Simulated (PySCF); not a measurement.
| atom | x (Å) | y (Å) | z (Å) |
| --- | --- | --- | --- |
| O | 2.9379 | -1.2819 | -0.9136 |
| C | 2.2801 | -0.3019 | -0.6436 |
| C | 0.8793 | -0.4722 | -0.1320 |
| C | 0.0339 | 0.6559 | -0.0842 |
| C | -1.3076 | 0.5719 | 0.2821 |
| C | -1.8219 | -0.6588 | 0.6898 |
| C | -0.9847 | -1.7397 | 0.7716 |
| C | 0.3718 | -1.7034 | 0.3283 |
| H | 2.7008 | 0.7584 | -0.7676 |
| H | 0.4744 | 1.5913 | -0.3939 |
| H | -1.9453 | 1.4345 | 0.3355 |
| H | -2.8746 | -0.8157 | 0.9252 |
| H | -1.3807 | -2.7504 | 0.9092 |
| H | 1.0448 | -2.5332 | 0.4405 |

Geometry: GFN2-xTB, MD frame at 250 fs, 400 K.

All numbers below come from PySCF, PBE0/pcSseg-1, SCF density, gas phase, non-relativistic.

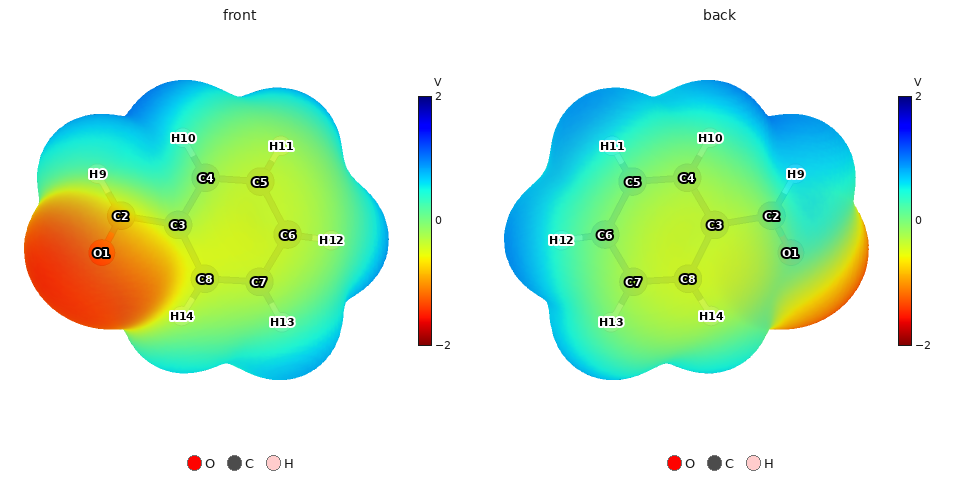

C₇H₆O (benzaldehyde). The molecular electrostatic potential painted on the density surface at 0.001 e/bohr³, seen from the front and from behind; red is negative and blue positive.

**Which sites attract a positive test charge, and which a negative one?**

A positive charge is drawn to the negative regions and a negative charge to the positive ones. The most negative region (about −1.5 V, or −35 kcal/mol for a unit charge) lies over O1, the most positive (about +1.0 V, or +23 kcal/mol for a unit charge) over H9 and H10. O1 is a likely acceptor of a hydrogen bond.

Cost: the PBE0/pcSseg-1 NMR shielding run behind this (14 atoms in its input) needed 25 s of wall time on one thread of Arm Neoverse V1, with a peak memory of 0.73 GiB. The host was shared, so the time is rough.
